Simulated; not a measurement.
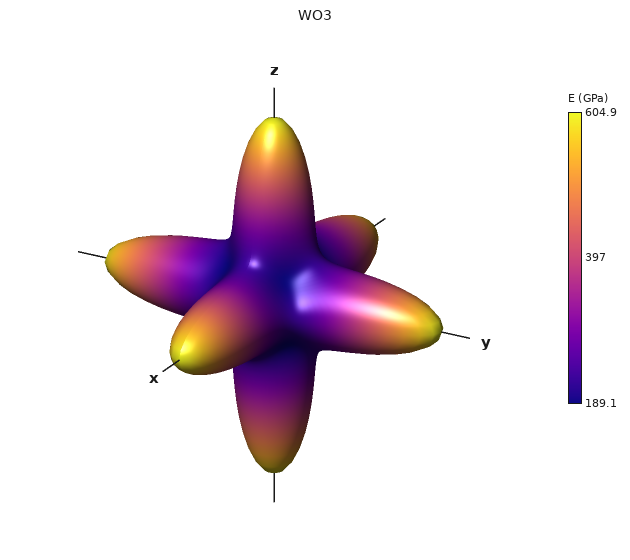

Plotted: Young's modulus as a surface whose radius and colour give its value in each direction for WO₃, space group Pm-3m (No. 221) (cell built by us, not taken from a database).

Starting cell:
```yaml
crystal:
  lattice:
    - [3.82615, 0.00000, 0.00000]
    - [0.00000, 3.82615, 0.00000]
    - [0.00000, 0.00000, 3.82615]
  atoms:
    - { symbol: W, position: [0.00000, 0.00000, 0.00000] }
    - { symbol: O, position: [0.50000, 0.00000, 0.00000] }
    - { symbol: O, position: [0.00000, 0.00000, 0.50000] }
    - { symbol: O, position: [0.00000, 0.50000, 0.00000] }
```

Method: plane-wave density functional theory, PAW datasets, Gaussian smearing 0.05 eV: elastic constants from the stress of strained cells with relaxed atoms, Voigt order in the Cartesian frame of the cell vectors, engineering shear strains. Level: PBE, no spin polarisation.

PAW set soft_2; wave cutoff 420 eV; k mesh 8×8×8; symmetry use detected.

Q: How anisotropic is Young's modulus?

A: Over all directions E runs from 189 to 605 GPa, a ratio of 3.2, a strong anisotropy.

Q: What is E along the Cartesian axes and along their diagonal?

A: E is 605 GPa along x, y and z alike, and 189 GPa along the body diagonal x + y + z.

Limits of the calculation: a displaced or strained cell of this compound lies below its relaxed cell.

Run time: the PBE elastic-constant run behind this (4 atoms in its input) took 13 s of wall time on 2 threads of Arm Neoverse V2, with a peak memory of 0.4 GiB. Launch command: `dft run input.yaml --threads 2 --pin off --max-ram 2662MiB --backend cpu --events-out ev --progress --plain --runs-dir out`. The host was shared, so the time is rough. The program was a development build.
